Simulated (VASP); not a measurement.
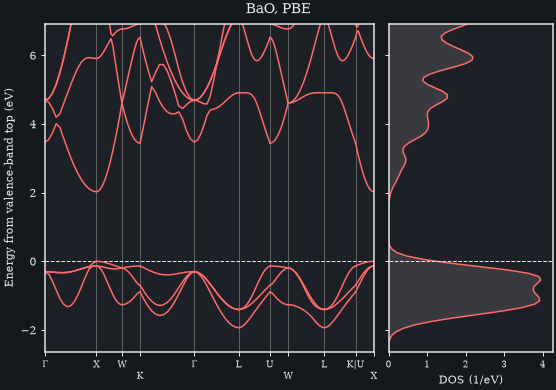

Band structure and density of states. Energies are counted from the top of the valence band. The DOS curve is built from the levels of the k mesh with Gaussians 0.55 eV wide, which also blur the band edges; ripples of that width can come from the mesh.

Calculation on rocksalt BaO, space group Fm-3m (No. 225), 2 atoms in the primitive cell; cubic a = 5.569 Å.

Level of theory: PBE with D3(BJ) dispersion, VASP PAW PBE potentials, release 64 (Ba_sv, O), no spin polarisation, no spin-orbit coupling, 8×8×8 k mesh, 520 eV cutoff, Gaussian smearing of 0.02 eV; code VASP 6.6.1.

> Metal, semiconductor or insulator, and what is the gap?

A semiconductor. The gap along this path is 2.03 eV and direct: both edges lie at X.

> What are the direct gaps at X, L and U?

The direct gaps are 2.03 eV at X, 6.31 eV at L and 3.58 eV at U.

Spin-orbit coupling is left out, which matters for Ba. LDA, GGA and most meta-GGA functionals understate gaps.

Time and hardware: the PBE+D3(BJ) band structure behind this (2 atoms in its input) took 61 s (wall time) on one MPI rank of Intel Xeon Platinum 8375C (Ice Lake). Launch command: `mpirun -np 1 vasp_std > vasp.out`. The host was shared, so the time is rough.
